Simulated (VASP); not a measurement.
SrTiO3 (5 atoms in the cell), run with VASP.

INCAR
```
ENCUT = 520.000000
EDIFF = 1.00e-07
GGA = PE
PREC = Accurate
IBRION = -1
ISIF = 2
NBANDS = 28
NSW = 0
LASPH = .TRUE.
LCHARG = .FALSE.
LWAVE = .FALSE.
LREAL = .FALSE.
NELM = 69
ISMEAR = 1
SIGMA = 2.0
```

KPOINTS
```
KPOINTS created by Atomic Simulation Environment
0
Gamma
6 6 6
0 0 0
```

POSCAR
```
Sr Ti O
 1.0000000000000000
     3.9068515015636387    0.0000000000000000    0.0000000000000000
     0.0000000000000000    3.9068515015636387    0.0000000000000000
     0.0000000000000000    0.0000000000000000    3.9068515015636387
 Sr  Ti  O
   1   1   3
Cartesian
  0.0000000000000000 -0.0000000000000000  0.0000000000000000
  1.9534257507818193  1.9534257507818193  1.9534257507818193
  1.9534257507818193  1.9534257507818193 -0.0000000000000000
  1.9534257507818193  0.0000000000000000  1.9534257507818193
  0.0000000000000000  1.9534257507818193  1.9534257507818193
```

### What does the convergence history look like?

The run converged; it took 18 steps. The energy change falls unevenly and jumps up by a factor of two or more twice on the way down, most sharply at step 6 (by a factor of about 100). The jump at step 6 comes where the charge density, held fixed for the first 5 steps, starts to be updated. The input holds a fault (smearing far too wide). The SCF closed all the same, which doesn't make the results meaningful for the real system.

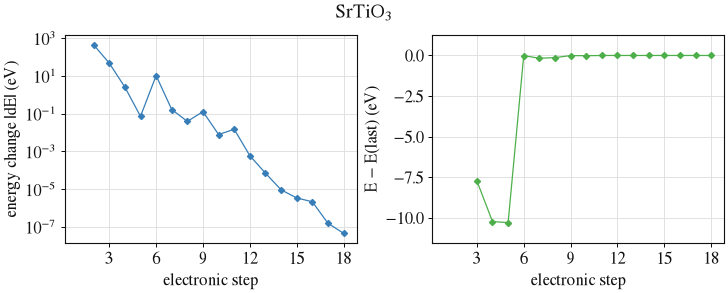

Electronic steps of a calculation: energy change |dE|, free energy less its last value. The first two energies lie far off the scale and aren't drawn.

The VASP run behind this (5 atoms in its input) took 41 s of wall time on one MPI rank of Intel Xeon Platinum 8488C. Launch command: `mpirun -np 1 vasp_std`. The host was shared, so the time is rough.
